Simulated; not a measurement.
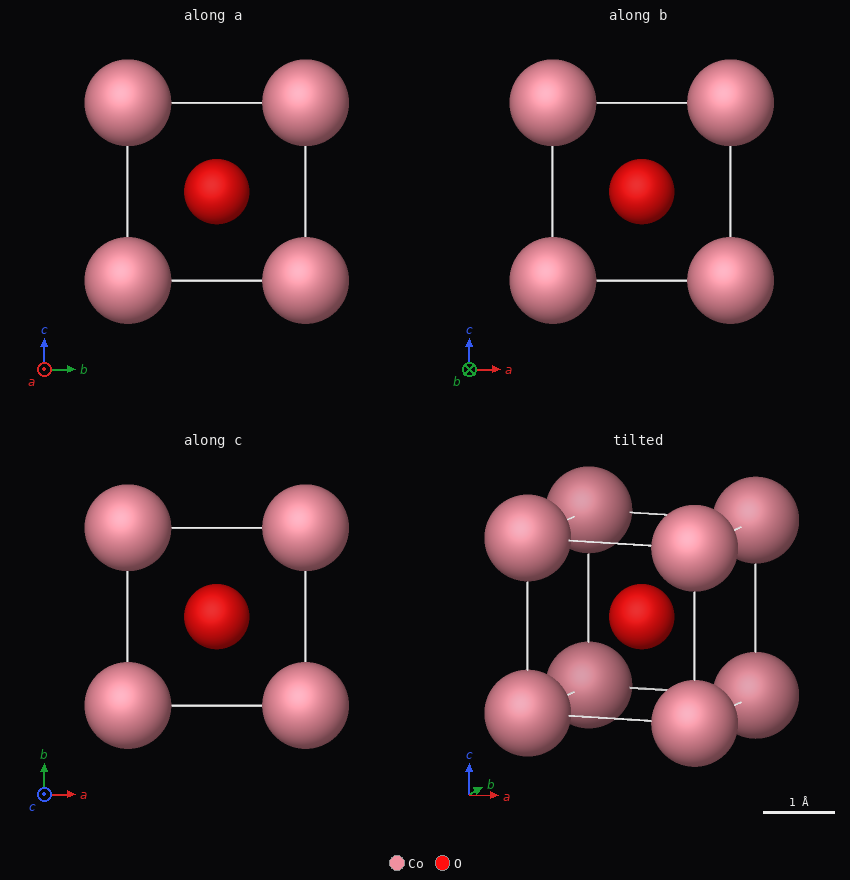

We look at a spheres-only model of the crystal along the a axis, along the b axis, along the c axis and slightly off an axis. Thin lines show the conventional unit cell, with boundary atoms drawn in all their periodic places.

Lattice parameters: a = 2.5308 Å, b = 2.5308 Å, c = 2.5308 Å, α = 90.000°, β = 90.000°, γ = 90.000°.

Give the structure in the form of a CIF in P1 with every atom of the cell.

```cif
data_structure
_symmetry_space_group_name_H-M 'P 1'
_symmetry_Int_Tables_number 1
_cell_length_a 2.5308
_cell_length_b 2.5308
_cell_length_c 2.5308
_cell_angle_alpha 90.000
_cell_angle_beta 90.000
_cell_angle_gamma 90.000
_cell_volume 16.21
loop_
_atom_site_label
_atom_site_type_symbol
_atom_site_fract_x
_atom_site_fract_y
_atom_site_fract_z
_atom_site_occupancy
Co1 Co 0.0000 0.0000 0.0000 1
O1 O 0.5000 0.5000 0.5000 1
```

Starting structure: a structure type filled with these elements by a generator (whether the compound takes this form wasn't checked). Earlier steps of the study may have refined or changed the cell and positions. It went into a calculation with the program.

At this level of theory the cell isn't at rest (compressed, at 33 GPa), so its distances can differ from those at equilibrium, the more so the softer the solid.

Run time: the PBE+U single point behind this (4 atoms in its input) needed 3.4 s on one thread of AMD EPYC 9R45 (Zen 5), with a peak memory of 0.5 GiB. The command was `dft run input.yaml --threads 1 --pin off --max-ram 2560MiB --backend cpu --events-out ev --progress --plain --runs-dir out`. The host was shared, and the program was a development build.
